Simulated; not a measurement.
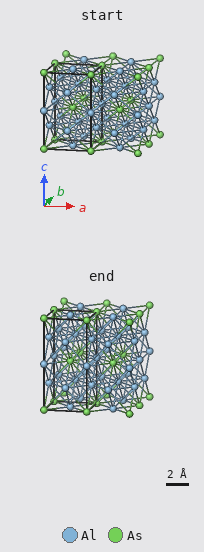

The structure of solid Al₃As (a generated structure, set up in I4/mmm) before (top) and after (bottom) a relaxation, at one scale.

A ball-and-stick model of the conventional cell (2 times the calculation's cell), repeated 2 × 2 × 1 with one cell outlined, seen slightly off an axis. Lengths and directions refer to the drawn axes.

Method: DFT PBE, scalar-relativistic, plane waves, PAW. Set-up: plane-wave cutoff 420 eV; k-point mesh 14 × 14 × 14; occupations gaussian; smearing width 0.1 eV; no spin polarisation; cell and atoms relaxed; force threshold 0.01 eV/Å; at most 80 steps.

> Describe what moved and what it gained.

The energy falls by 42.0 meV per atom in 9 accepted moves (12 points after the start). All forces vanish by symmetry, so only the cell relaxes. Pressure: 0.48 GPa at the start and −0.01 GPa at the end. The line search rejected the trial step at point 10 of the run, counted from 0. At 2 points the geometry stayed and the basis and grid were re-selected for the new cell (energy shift of 1.5 meV per atom at most each time). The atoms keep their places relative to the cell (all moves are under 0.005 Å). Cell: a = b 4.432 → 4.035 Å (−8.9 %), c 7.147 → 8.582 Å (+20.1 %). Volume −0.5 %. Near-neighbour distances that change, for instance: Al–Al 3.134 → 2.853 Å, Al–As 3.134 → 2.853 Å, Al–As 2.846 → 2.945 Å, Al–Al 2.846 → 2.945 Å. The space group stays I4/mmm (No. 139).

The PBE cell relaxation behind this (4 atoms in its input) took 3.5 min on one thread of Arm Neoverse V2, with a peak memory of 0.54 GiB. Command: `dft run input.yaml --threads 1 --pin off --max-ram 2560MiB --backend cpu --events-out ev --progress --plain --runs-dir out`. The host was shared, and the program was a development build.
